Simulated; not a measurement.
**ZrO2 (cubic fluorite): molecular dynamics**

Aim: for ZrO2 (cubic fluorite), 5 runs in a chain (molecular dynamics).

Method: DFT PBE, scalar-relativistic, plane waves, PAW.

## Step 1: Starting point

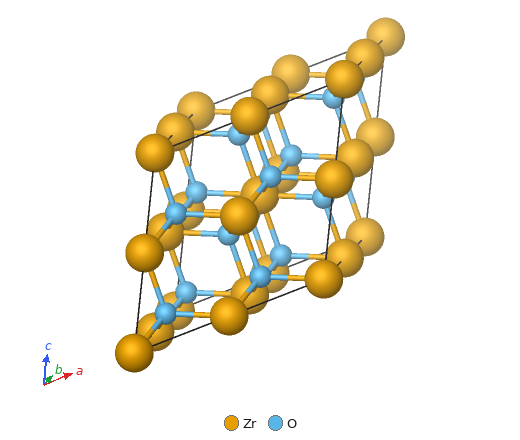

Start, viewed slightly off an axis; zirconium amber, oxygen blue. Atoms on the faces are drawn again on the opposite ones.

Coordinates:

```
Zr O
1.0
     0.00000    5.20000    5.20000
     5.20000    0.00000    5.20000
     5.20000    5.20000    0.00000
Zr O
8 16
Direct
  0.00000 0.00000 0.00000
  0.00000 0.00000 0.50000
  0.00000 0.50000 0.00000
  0.00000 0.50000 0.50000
  0.50000 0.00000 0.00000
  0.50000 0.00000 0.50000
  0.50000 0.50000 0.00000
  0.50000 0.50000 0.50000
  0.12500 0.12500 0.12500
  0.12500 0.12500 0.62500
  0.12500 0.62500 0.12500
  0.12500 0.62500 0.62500
  0.62500 0.12500 0.12500
  0.62500 0.12500 0.62500
  0.62500 0.62500 0.12500
  0.62500 0.62500 0.62500
  0.37500 0.37500 0.37500
  0.37500 0.37500 0.87500
  0.37500 0.87500 0.37500
  0.37500 0.87500 0.87500
  0.87500 0.37500 0.37500
  0.87500 0.37500 0.87500
  0.87500 0.87500 0.37500
  0.87500 0.87500 0.87500
```

## Step 2: Molecular dynamics: ZrO2 (cubic fluorite), no spin

The input, input.yaml:

```yaml
crystal:
  lattice:
    - [0.0, 5.2, 5.2]
    - [5.2, 0.0, 5.2]
    - [5.2, 5.2, 0.0]
  atoms:
    - { symbol: Zr, position: [0.0, 0.0, 0.0] }
    - { symbol: Zr, position: [0.0, 0.0, 0.5] }
    - { symbol: Zr, position: [0.0, 0.5, 0.0] }
    - { symbol: Zr, position: [0.0, 0.5, 0.5] }
    - { symbol: Zr, position: [0.5, 0.0, 0.0] }
    - { symbol: Zr, position: [0.5, 0.0, 0.5] }
    - { symbol: Zr, position: [0.5, 0.5, 0.0] }
    - { symbol: Zr, position: [0.5, 0.5, 0.5] }
    - { symbol: O, position: [0.125, 0.125, 0.125] }
    - { symbol: O, position: [0.125, 0.125, 0.625] }
    - { symbol: O, position: [0.125, 0.625, 0.125] }
    - { symbol: O, position: [0.125, 0.625, 0.625] }
    - { symbol: O, position: [0.625, 0.125, 0.125] }
    - { symbol: O, position: [0.625, 0.125, 0.625] }
    - { symbol: O, position: [0.625, 0.625, 0.125] }
    - { symbol: O, position: [0.625, 0.625, 0.625] }
    - { symbol: O, position: [0.375, 0.375, 0.375] }
    - { symbol: O, position: [0.375, 0.375, 0.875] }
    - { symbol: O, position: [0.375, 0.875, 0.375] }
    - { symbol: O, position: [0.375, 0.875, 0.875] }
    - { symbol: O, position: [0.875, 0.375, 0.375] }
    - { symbol: O, position: [0.875, 0.375, 0.875] }
    - { symbol: O, position: [0.875, 0.875, 0.375] }
    - { symbol: O, position: [0.875, 0.875, 0.875] }
scf:
  occupations: { method: gaussian, width: 0.05 }
output:
  forces: true
  stress: true
hamiltonian:
  xc: pbe
basis:
  ecutwfc: 440
kpoints:
  mp_grid: { grid: [2, 2, 2] }
md:
  timestep: 2.0
  n_steps: 300
  ensemble: npt_langevin
  temperature: 2600
  pressure: 0.0
  fix_cell: [shape]
  initial_velocities: maxwell_boltzmann
  seed: 1
```

The run is started by

```sh
> dft run input.yaml --threads 8 --pin off --max-ram 10240MiB --backend cpu --events-out ev --progress --plain --runs-dir out
```

What it wrote, shortened:

```text
Warning: md: disabling space-group detection — thermal motion breaks the input geometry's symmetry, so no spatial operation reduces the k-mesh or symmetrises the density; time reversal is kept, so that k and −k are solved as one point where they differ and the mesh holds both, and exact [...]
Warning: RAYON_NUM_THREADS=8 ignored (pool sized by the plan → 8); use --threads N
[...]
Pseudopotentials: kind: paw
Pseudopotential: Zr, paw, valence charge 12, recommended cutoff 420 eV (normal), Zr.paw
Pseudopotential: O, paw, valence charge 6, recommended cutoff 420 eV (normal), O.paw
Functional definition: PBE
[...]
Crystal: 24 atoms, lattice volume = 281.216 Å³
Basis set: ecut = 440 eV (smoothed over ±3.0 %; plane waves to 457.8 eV, density to 1831.1 eV), 6231 PW (Γ), exchange–correlation on 108×108×108 points (8 copies of the dense FFT grid, shifted against one another)
[...]
md step    13: t =    26.00 fs  T =  1658.1 K  F+E_penalty+E_count = -42585.69894013 eV  E_kin = 5.143839 eV  conserved = -42583.68821305 eV  P_inst = 5.6203 GPa  V = 279.0355 Å³  selection 1  (7 SCF iters)
[...]
md step    27: t =    54.00 fs  T =  1685.3 K  F+E_penalty+E_count = -42585.57719086 eV  E_kin = 5.228338 eV  conserved = -42583.67679674 eV  P_inst = 8.9978 GPa  V = 276.7610 Å³  selection 1  (7 SCF iters)
[...]
md step    41: t =    82.00 fs  T =  1536.7 K  F+E_penalty+E_count = -42584.72188536 eV  E_kin = 4.767109 eV  conserved = -42583.69834500 eV  P_inst = 13.6393 GPa  V = 277.0843 Å³  selection 1  (7 SCF iters)
[...]
md step    55: t =   110.00 fs  T =  2407.4 K  F+E_penalty+E_count = -42586.32551511 eV  E_kin = 7.468477 eV  conserved = -42583.68754320 eV  P_inst = 2.2583 GPa  V = 286.9323 Å³  selection 1  (7 SCF iters)
md step    57: t =   114.00 fs  T =  2499.9 K  F+E_penalty+E_count = -42586.72852268 eV  E_kin = 7.755352 eV  conserved = -42583.69285729 eV  P_inst = 0.2058 GPa  V = 288.8757 Å³  selection 1  (7 SCF iters)
```

## Step 3: The output, continued

Output, continued, shortened:

```text
md step    59: t =   118.00 fs  T =  2603.9 K  F+E_penalty+E_count = -42586.55415389 eV  E_kin = 8.077881 eV  conserved = -42583.69377534 eV  P_inst = -1.0263 GPa  V = 290.7065 Å³  selection 1  (7 SCF iters)
[...]
md step    93: t =   186.00 fs  T =  1921.0 K  F+E_penalty+E_count = -42585.20486735 eV  E_kin = 5.959330 eV  conserved = -42583.68414167 eV  P_inst = -4.0489 GPa  V = 303.2513 Å³  selection 1  (8 SCF iters)
[...]
md step   197: t =   394.00 fs  T =  2271.4 K  F+E_penalty+E_count = -42581.81882684 eV  E_kin = 7.046297 eV  conserved = -42583.68064798 eV  P_inst = -3.3036 GPa  V = 309.7561 Å³  selection 2  (8 SCF iters)
md step   199: t =   398.00 fs  T =  2048.4 K  F+E_penalty+E_count = -42581.86508929 eV  E_kin = 6.354474 eV  conserved = -42583.67812756 eV  P_inst = -2.7877 GPa  V = 309.1504 Å³  selection 2  (8 SCF iters)
```

## Step 4: The output, continued

The log, continued, shortened:

```text
md step   201: t =   402.00 fs  T =  2240.1 K  F+E_penalty+E_count = -42582.44795815 eV  E_kin = 6.949412 eV  conserved = -42583.68221062 eV  P_inst = -2.1998 GPa  V = 308.8074 Å³  selection 2  (8 SCF iters)
[...]
md step   225: t =   450.00 fs  T =  2378.4 K  F+E_penalty+E_count = -42582.54417333 eV  E_kin = 7.378426 eV  conserved = -42583.68482563 eV  P_inst = -0.8765 GPa  V = 303.2503 Å³  selection 2  (8 SCF iters)
[...]
  conserved energy: peak-to-peak 4.120e-2 eV (1.717e-3 eV/atom) at the most on one of 2 selections of grids, which stood over 316.0 fs
  cell: V = 309.7091 Å³ at the end; means of 301 rows, the approach among them: V = 299.6242 Å³, P_inst = 0.9610 GPa
  mean static stress (GPa): xx -3.4870  yy -1.0237  zz 0.0961  yz -0.6848  xz -0.1981  xy -0.1153
  the result is of one more SCF, on plane waves selected at the last cell: its energy does not rank with the rows'
```

Run time: 22 min. Hardware: 8 threads of Arm Neoverse N1, shared host; peak memory 2 GiB.

## Step 5: The trajectory

The trajectory, every 22 steps (energies from step 0); msd is the mean square displacement from the start, the centre of mass held:

```csv
time (fs),T (K),potential energy change (meV/atom),conserved energy change (meV/atom),volume (Å³/atom),pressure (GPa),msd O (Å²),msd Zr (Å²)
0.0,2492,0.0,0.00,11.72,-7.5,0.000,0.000
44.0,1749,177.4,0.27,11.57,6.4,0.085,0.080
88.0,1278,253.3,0.29,11.61,12.0,0.201,0.132
132.0,1542,263.3,0.63,12.35,-4.3,0.105,0.088
176.0,1891,252.4,0.66,12.65,-2.8,0.149,0.086
220.0,2381,214.8,-0.19,12.48,4.9,0.314,0.106
264.0,2526,332.7,-0.54,12.50,4.2,0.561,0.179
308.0,2432,318.4,-0.31,12.73,4.2,0.312,0.171
352.0,2719,258.1,0.50,13.07,-4.9,0.233,0.115
396.0,2212,348.1,0.33,12.89,-3.0,0.371,0.071
440.0,2330,263.9,0.22,12.68,-3.7,0.446,0.108
484.0,2141,267.9,0.73,12.58,1.8,0.393,0.094
528.0,2745,273.8,-0.26,12.74,-1.0,0.379,0.052
572.0,2311,331.5,-0.06,12.76,0.0,0.261,0.081
600.0,2488,320.2,0.04,12.90,-5.9,0.171,0.078
```

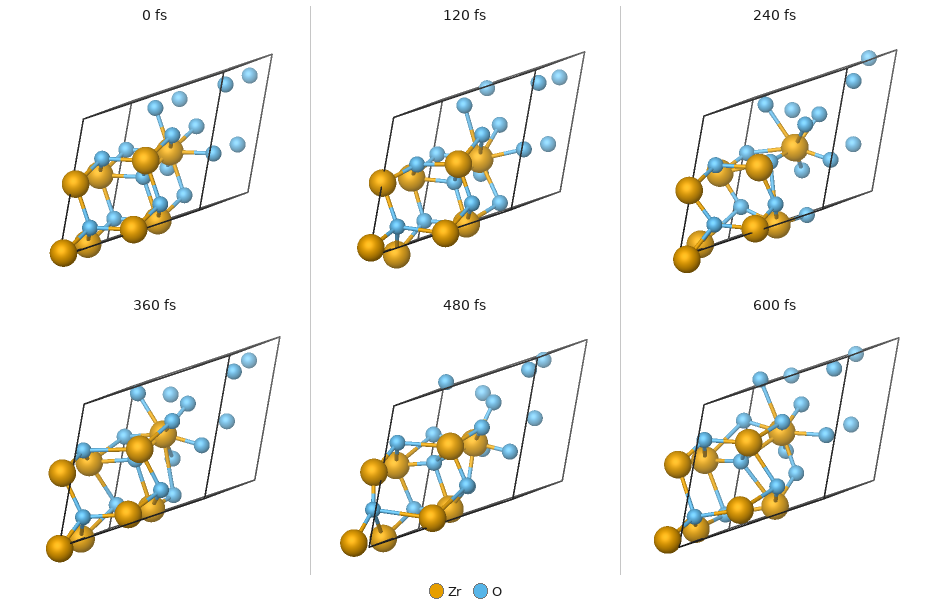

The system at six times, viewed slightly off an axis. Each atom of the cell is drawn once. Atoms are followed across the cell's faces. Sticks are the contacts of the first frame, kept unless stretched by 40 %.

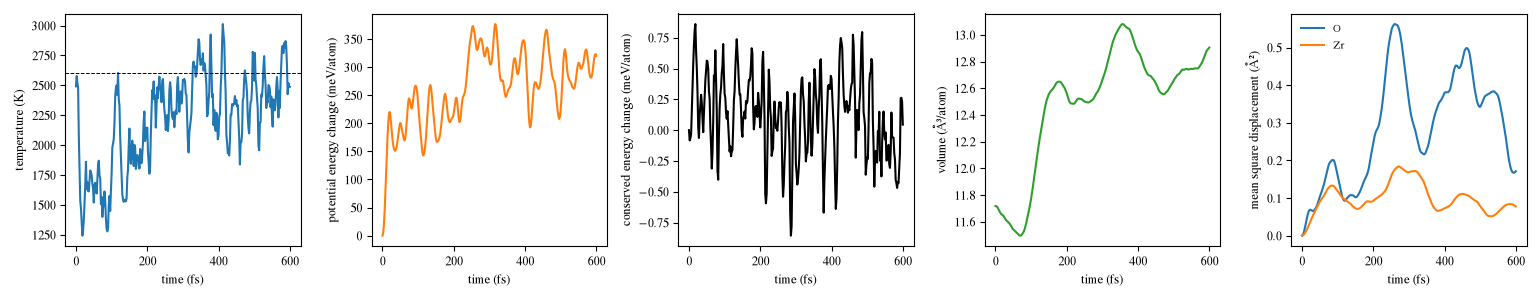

Time series of the run, each on its own scale. The dashed line is the set temperature.

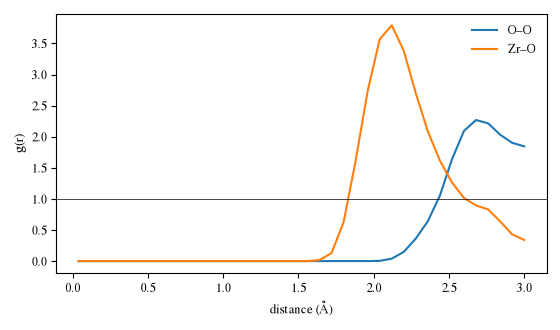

Pair distribution functions over the second half of the run, in bins of 0.08 Å, lightly smoothed, out to 3.1 Å.

First peaks of g(r) (not always the tallest), and, where a minimum follows, the mean number of second-named atoms round a first-named one up to the next minimum:

```csv
pair,peak (Å),height,minimum (Å),neighbours
O–O,2.68,2.3,-,-
Zr–O,2.12,3.8,-,-
```

## Step 6: Frames from the trajectory

Positions (Å) and forces (eV/Å):

```xyz
24
Lattice="0.000 5.321 5.321 5.321 0.000 5.321 5.321 5.321 0.000" Properties=species:S:1:pos:R:3:forces:R:3 pbc="T T T" time_fs=150.0 T=2138 dE=4.1488
Zr   -0.065    0.250   -0.050    1.644   -2.069   -1.040
Zr    2.908    2.388    0.127   -0.994   -1.217   -2.024
Zr    2.483   -0.346    2.781    0.082    0.250    0.478
Zr    5.109    2.680    2.621    1.815   -1.487   -0.108
Zr   -0.098    2.453    2.579    1.269    0.536    1.102
Zr    2.622    5.106    3.017   -1.521   -0.560   -0.398
Zr    2.501    2.459    5.378   -0.890    0.404   -1.098
Zr    5.244    4.958    5.444    0.399    1.207   -0.286
O     1.317    1.493    1.118   -0.315   -0.100    0.336
O     3.573    3.464    1.616   -0.014    1.841    0.759
O     3.653    1.246    3.754    1.500   -0.364    1.895
O     6.551    3.748    3.954    1.570    0.545   -0.307
O     1.295    3.805    4.071    1.661    0.490   -0.249
O     3.915    6.522    3.941   -0.315   -0.403   -0.047
O     3.699    3.745    6.603   -0.468   -0.266    0.696
O     6.666    6.710    6.516    0.841    0.057    0.320
O     4.183    3.757    4.152   -2.215    0.783   -1.071
O     6.547    6.575    3.610   -0.647   -1.178    0.727
O     6.385    4.188    6.782    0.325   -1.209    1.176
O     9.449    6.462    6.651   -0.953   -0.353   -0.207
O     4.217    6.271    6.576   -1.694    1.746    0.021
O     6.235    9.297    6.617   -0.119    1.182    0.577
O     6.677    6.442    9.397   -0.641   -0.445   -1.339
O     9.271    9.160    9.369   -0.321    0.611    0.088
24
Lattice="0.000 5.336 5.336 5.336 0.000 5.336 5.336 5.336 0.000" Properties=species:S:1:pos:R:3:forces:R:3 pbc="T T T" time_fs=300.0 T=2545 dE=7.4736
Zr   -0.030   -0.491    0.147   -2.320    1.748   -1.722
Zr    2.469    2.225   -0.468   -0.204    0.779    3.434
Zr    2.920   -0.514    2.500   -0.011    2.041   -0.454
Zr    5.387    2.386    2.546   -0.713    0.435    1.137
Zr    0.251    2.720    2.896    0.246   -0.664   -0.471
Zr    2.692    4.768    2.555    0.369    0.603    0.128
Zr    3.064    2.125    5.440   -1.109    3.587   -2.052
Zr    5.485    5.646    5.131    0.515   -3.961   -0.028
O     0.647    1.364    0.529    1.791    1.972    0.919
O     4.022    3.513    1.472    1.283   -0.752   -1.263
O     4.208    1.399    3.902    0.546   -0.126   -1.427
O     6.990    3.547    3.617   -1.371    1.264   -0.592
O     1.562    3.832    4.067   -2.122   -1.144   -2.394
O     4.338    6.968    4.174    0.364    1.292   -2.026
O     3.962    3.318    7.111   -0.726   -2.462   -3.642
O     6.401    6.984    6.336    0.988    1.145    0.449
O     3.934    4.147    3.981    2.523   -0.060    0.772
O     6.939    6.476    3.964    0.158    0.010   -2.111
O     6.733    4.278    6.291   -0.403   -1.749    1.523
O     8.877    5.888    6.265    0.799   -1.303    1.757
O     4.048    6.037    6.387   -2.467    0.235    2.796
O     6.867    9.685    6.279    3.043   -1.556    4.103
O     7.276    6.535    8.772   -1.284   -2.328   -1.706
O     9.735    9.474    9.048    0.103    0.993    2.870
24
Lattice="0.000 5.332 5.332 5.332 0.000 5.332 5.332 5.332 0.000" Properties=species:S:1:pos:R:3:forces:R:3 pbc="T T T" time_fs=450.0 T=2378 dE=7.6108
Zr    0.241   -0.630   -0.548    1.633    2.509    1.649
Zr    2.966    2.521   -0.339   -2.378   -2.867   -1.978
Zr    2.863   -0.713    2.410   -1.429    3.666   -1.275
Zr    5.641    1.910    1.976   -0.334    3.582    1.984
Zr    0.302    2.275    2.294    0.717    1.793   -1.059
Zr    3.392    4.995    2.712   -0.661    0.726   -1.418
Zr    3.005    2.192    4.770    1.716   -0.859   -0.974
Zr    5.645    4.997    5.106    0.567   -2.928    0.311
O     1.473    0.845   -0.041    1.548    1.551    0.371
O     4.470    3.371    0.601   -1.325   -0.030    0.336
O     4.446    0.725    3.598   -1.062    1.088    2.468
O     7.293    4.146    4.150    0.721   -1.023    1.473
O     1.817    3.644    3.942    1.298   -0.828    0.922
O     4.331    6.253    4.167   -1.030    0.268   -1.367
O     5.042    3.034    5.763   -2.838    1.178   -0.732
O     6.927    6.525    5.724    0.105    0.630   -0.627
O     4.827    3.624    3.308   -2.476    0.988   -0.114
O     6.956    6.366    3.004    2.169   -0.177    0.718
O     6.787    4.174    6.994    1.428   -0.121   -0.834
O     9.925    6.207    6.795   -2.933   -2.822   -0.457
O     4.267    6.039    6.611   -0.901   -2.075   -1.719
O     6.690    9.298    6.649    1.424   -1.477   -0.294
O     7.244    6.923    8.214    2.692   -0.952    1.427
O     9.567    8.840    8.601    1.350   -1.821    1.187
24
Lattice="0.000 5.370 5.370 5.370 0.000 5.370 5.370 5.370 0.000" Properties=species:S:1:pos:R:3:forces:R:3 pbc="T T T" time_fs=600.0 T=2488 dE=7.6845
Zr    0.387   -0.327   -0.613    0.253    0.886   -0.151
Zr    3.476    2.359   -0.587   -0.591   -1.110   -2.035
Zr    2.901   -0.120    2.066    0.623    1.598    2.838
Zr    5.964    2.246    2.228   -1.102   -0.225    0.570
Zr    0.449    2.604    1.921    1.305   -1.424    2.259
Zr    3.229    4.985    1.932   -0.466   -0.762    1.106
Zr    3.090    2.585    5.237    1.593   -1.273   -5.254
Zr    5.818    5.257    4.902    2.660   -1.148    0.447
O     1.698    0.876    0.790    0.311    0.452   -1.213
O     4.252    3.814    0.386    0.162    1.871    2.553
O     4.310    0.691    3.937    0.779    0.964   -2.691
O     7.496    4.396    3.805   -1.349   -2.489   -0.357
O     1.771    4.035    3.807    2.865   -0.433   -1.553
O     4.594    6.197    3.764   -1.691    1.148   -1.480
O     4.631    4.037    6.186   -2.441   -1.148   -1.772
O     7.304    6.459    5.908   -0.892   -0.809    1.570
O     4.498    3.474    3.036    0.812    0.416   -0.220
O     7.381    6.745    3.138   -1.180    1.699    0.041
O     6.965    4.038    6.492    2.116   -0.378   -0.099
O     9.877    6.692    6.170   -0.451    0.066    2.986
O     4.577    6.502    6.329    0.309    1.601    0.496
O     7.083    8.928    6.144   -1.333    0.902    4.318
O     7.243    6.572    8.946   -0.659    2.078   -2.124
O    10.161    8.976    8.751   -1.634   -2.482   -0.234
```

## Step 7: Molecular dynamics

It takes the final geometry of step 2.

The input, input.yaml:

```yaml
crystal:
  lattice:
    - [0.0, 5.3700046577, 5.3700046577]
    - [5.3700046577, 0.0, 5.3700046577]
    - [5.3700046577, 5.3700046577, 0.0]
  atoms:
    - { symbol: Zr, position: [-0.1235383783, 0.0094299139, 0.0626893505] }
    - { symbol: Zr, position: [-0.1586453451, 0.0493691929, 0.5978519778] }
    - { symbol: Zr, position: [-0.0889100636, 0.4736196487, 0.0665989102] }
    - { symbol: Zr, position: [-0.1387289268, 0.5537172545, 0.5569211384] }
    - { symbol: Zr, position: [0.3795410405, -0.0218575839, 0.1053908768] }
    - { symbol: Zr, position: [0.3433912239, 0.0163825398, 0.5848513384] }
    - { symbol: Zr, position: [0.4406466407, 0.5345814096, 0.0407856377] }
    - { symbol: Zr, position: [0.4041755848, 0.5086175862, 0.5747801506] }
    - { symbol: O, position: [-0.0029431407, 0.1500930346, 0.1661366622] }
    - { symbol: O, position: [-0.004861873, 0.0768282464, 0.7150482602] }
    - { symbol: O, position: [0.0295494429, 0.7035868401, 0.0990923545] }
    - { symbol: O, position: [0.0656118382, 0.6429104185, 0.753053917] }
    - { symbol: O, position: [0.5653205693, 0.1436790223, 0.1861326267] }
    - { symbol: O, position: [0.4996665741, 0.20124721, 0.6543361176] }
    - { symbol: O, position: [0.5206921191, 0.6313170756, 0.231152886] }
    - { symbol: O, position: [0.4713906641, 0.6287538758, 0.7314247515] }
    - { symbol: O, position: [0.1873134633, 0.3779853248, 0.45957048] }
    - { symbol: O, position: [0.2329791846, 0.3514305543, 1.0231491735] }
    - { symbol: O, position: [0.3319038536, 0.8771111463, 0.4199648669] }
    - { symbol: O, position: [0.2779926834, 0.8709637643, 0.968281007] }
    - { symbol: O, position: [0.7685570612, 0.4100169283, 0.4422893808] }
    - { symbol: O, position: [0.7438958175, 0.4002073282, 0.9187476696] }
    - { symbol: O, position: [0.7705794913, 0.895426124, 0.4532756059] }
    - { symbol: O, position: [0.7044743793, 0.9251298942, 0.9669826937] }
scf:
  occupations: { method: gaussian, width: 0.05 }
output:
  forces: true
  stress: true
hamiltonian:
  xc: pbe
basis:
  ecutwfc: 440
kpoints:
  mp_grid: { grid: [2, 2, 2] }
md:
  timestep: 2.0
  n_steps: 300
  ensemble: npt_langevin
  temperature: 2600
  pressure: 0.0
  fix_cell: [shape]
  initial_velocities: maxwell_boltzmann
  seed: 2
```

The run is started by

```sh
> dft run input.yaml --threads 8 --pin off --max-ram 10240MiB --backend cpu --events-out ev --progress --plain --runs-dir out
```

What it wrote, shortened:

```text
Warning: md: disabling space-group detection — thermal motion breaks the input geometry's symmetry, so no spatial operation reduces the k-mesh or symmetrises the density; time reversal is kept, so that k and −k are solved as one point where they differ and the mesh holds both, and exact [...]
Warning: RAYON_NUM_THREADS=8 ignored (pool sized by the plan → 8); use --threads N
[...]
[... 3 set-up lines as earlier in the session ...]
[...]
md step    47: t =    94.00 fs  T =  2975.7 K  F+E_penalty+E_count = -42582.48941836 eV  E_kin = 9.231238 eV  conserved = -42576.03185943 eV  P_inst = -0.0791 GPa  V = 321.1835 Å³  selection 1  (8 SCF iters)
[...]
md step    61: t =   122.00 fs  T =  2433.7 K  F+E_penalty+E_count = -42581.50213419 eV  E_kin = 7.549776 eV  conserved = -42576.02517189 eV  P_inst = -6.4339 GPa  V = 328.0697 Å³  selection 1  (8 SCF iters)
md step    63: t =   126.00 fs  T =  2684.2 K  F+E_penalty+E_count = -42581.93090305 eV  E_kin = 8.326965 eV  conserved = -42576.03508690 eV  P_inst = -6.3871 GPa  V = 329.0391 Å³  selection 2  (11 SCF iters)
```

## Step 8: More of the same log

Output, continued, shortened:

```text
md step    65: t =   130.00 fs  T =  2813.2 K  F+E_penalty+E_count = -42581.69672344 eV  E_kin = 8.727223 eV  conserved = -42576.03261200 eV  P_inst = -5.5010 GPa  V = 329.8564 Å³  selection 2  (9 SCF iters)
[...]
md step    99: t =   198.00 fs  T =  3442.3 K  F+E_penalty+E_count = -42581.41771626 eV  E_kin = 10.678757 eV  conserved = -42576.03346274 eV  P_inst = -2.2047 GPa  V = 335.0665 Å³  selection 2  (8 SCF iters)
[...]
md step   199: t =   398.00 fs  T =  3770.0 K  F+E_penalty+E_count = -42583.35474676 eV  E_kin = 11.695492 eV  conserved = -42576.04475611 eV  P_inst = -1.0177 GPa  V = 306.4595 Å³  selection 2  (8 SCF iters)
md step   201: t =   402.00 fs  T =  3856.9 K  F+E_penalty+E_count = -42583.70725609 eV  E_kin = 11.964911 eV  conserved = -42576.04594826 eV  P_inst = -1.6875 GPa  V = 306.2546 Å³  selection 2  (7 SCF iters)
```

## Step 9: The output, continued

The log, continued, shortened:

```text
md step   203: t =   406.00 fs  T =  3621.5 K  F+E_penalty+E_count = -42583.62285353 eV  E_kin = 11.234724 eV  conserved = -42576.03880664 eV  P_inst = -2.0841 GPa  V = 305.9626 Å³  selection 2  (8 SCF iters)
[...]
md step   227: t =   454.00 fs  T =  2783.1 K  F+E_penalty+E_count = -42581.81265472 eV  E_kin = 8.633689 eV  conserved = -42576.05059363 eV  P_inst = 7.7296 GPa  V = 299.0422 Å³  selection 3  (8 SCF iters)
[...]
  conserved energy: peak-to-peak 6.317e-2 eV (2.632e-3 eV/atom) at the most on one of 3 selections of grids, which stood over 320.0 fs
  cell: V = 293.0321 Å³ at the end; means of 301 rows, the approach among them: V = 313.8874 Å³, P_inst = -0.2925 GPa
  mean static stress (GPa): xx -4.6803  yy 0.0317  zz -5.1847  yz -0.2105  xz 1.0360  xy 0.5309
  the result is of one more SCF, on plane waves selected at the last cell: its energy does not rank with the rows'
```

Run time: 24 min. Hardware: 8 threads of Arm Neoverse N1, shared host; peak memory 2.1 GiB.

(Continued in part 2 of 4.)
